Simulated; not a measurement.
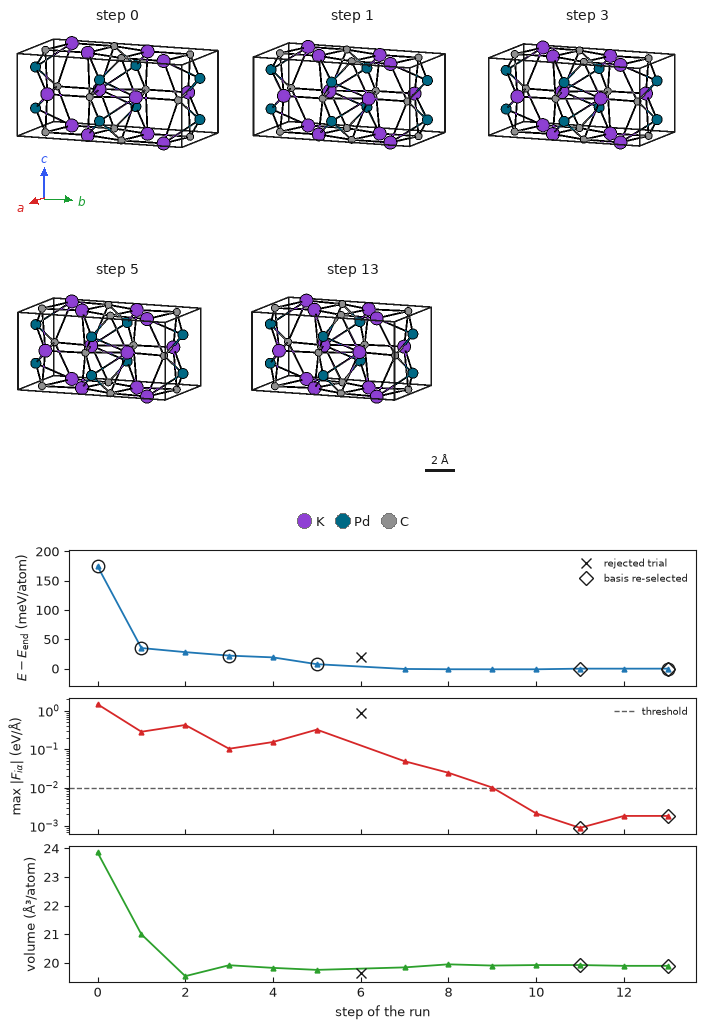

Frames of a relaxation of crystalline K2PdC2 (built on the K2SiP2-72 type type), marked on the history of the run. The picture is a ball-and-stick view of the conventional cell (2 times the calculation's cell), seen slightly off an axis. Lengths and directions refer to the drawn axes.

Method: DFT, PBEsol, plane waves, PAW. Set-up: plane-wave cutoff 420 eV; k-point mesh 6 × 6 × 6; occupations fermi dirac; smearing width 0.03 eV; no spin polarisation; cell and atoms relaxed; force threshold 0.01 eV/Å; at most 120 steps.

**What happens along the run?**

After 10 accepted moves (13 points after the start) the energy has fallen by 175 meV per atom. The largest force component goes from 1.5 to 0.0018 eV/Å. The pressure goes from −7.70 to 0.00 GPa. The line search rejected the trial step at point 6 of the run, counted from 0. At 2 points the geometry stayed and the basis and grid were re-selected for the new cell (energy shift of 1.1 meV per atom at most each time). The largest moves relative to the cell, 0.26 Å, are those of K atoms. Largest moves by element: K 0.26 Å, C 0.21 Å. Pd stays in place. The drawn cell changes as follows: a 6.577 → 6.657 Å (+1.2 %), b 12.433 → 10.783 Å (−13.3 %), c 5.835 → 5.544 Å (−5.0 %); the volume changes by −16.6 %. Among the contacts that change: C–K 3.363 → 3.766 Å, C–K 3.221 → 2.853 Å, K–K 3.609 → 3.250 Å, C–K 3.207 → 2.868 Å. The space group stays Ibam (No. 72). Cost: 2 min on 4 threads of Arm Neoverse V1 (shared host), peak memory 0.95 GiB. From step 0 to 1: K atoms move most (0.16 Å), volume −12.0 %, energy −140 meV per atom. From step 1 to 3: K atoms move most (0.13 Å), volume −5.1 %, energy −12.9 meV per atom. From step 3 to 5: C atoms move most (0.16 Å), volume −0.8 %, energy −14.7 meV per atom. From step 5 to 13: C atoms move most (0.07 Å), volume +0.7 %, energy −7.6 meV per atom.
